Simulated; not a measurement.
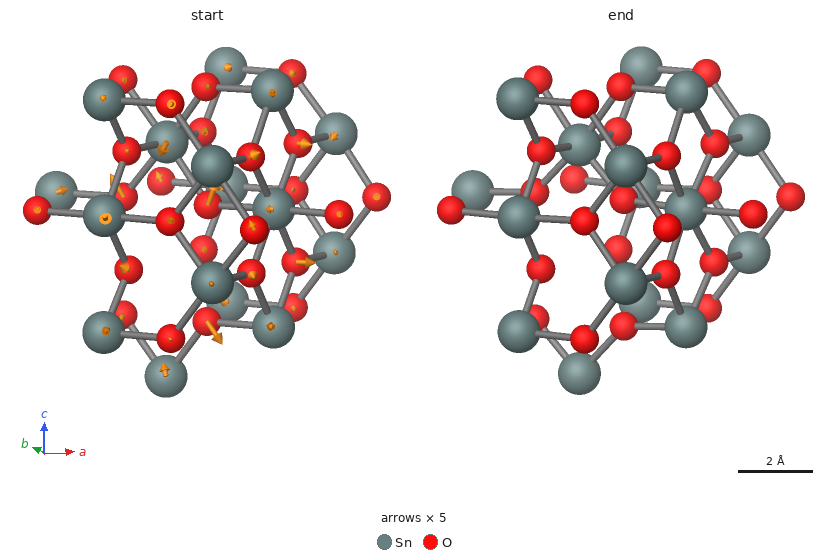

The structure of a defect cell of composition Sn$_{23}$O$_{48}$ (cell charge −4) before (left) and after (right) a relaxation, at one scale. The orange arrows give the displacements, magnified 5 times.

Style: ball-and-stick. Shown: the atoms within 5.0 Å of the atom that moves most (axes of the cell of the calculation (origin shifted)), slightly off an axis.

Theory: DFT, PBEsol, PAW, plane waves. (plane-wave cutoff 420 eV; k-point mesh 1 × 1 × 1; mesh shifted by (0.25, 0.25, 0.25); no spin polarisation; atoms relaxed in a fixed cell; force threshold 0.03 eV/Å; at most 80 steps)

### What changed between the two?

The energy falls by 2.986 eV per cell of the calculation in 3 geometry steps. Largest force component: 4.3 eV/Å at the start, 0.0089 eV/Å at the end. An O atom moves most: 0.16 Å along [1 −1 3]. By element the largest moves are O 0.16 Å, Sn 0.11 Å. The cell stays as it was. Near-neighbour distances that change, for instance: O–Sn 2.127 → 1.971 Å, O–Sn 2.087 → 1.940 Å, O–Sn 2.059 → 1.940 Å, O–Sn 2.011 → 2.128 Å. Among the angles between lasting bonds that change: Sn–O–Sn 127.0° → 138.5°, O–Sn–O 78.5° → 89.8°, Sn–O–Sn 128.4° → 138.5°. The run took 5.9 s on 1 × NVIDIA GB300 Max-Q with 8 threads of Arm Neoverse-V2, peak memory 1.8 GiB.

Limits of the set-up: the cell is charged, on a uniform background, and energies carry no finite-size correction.
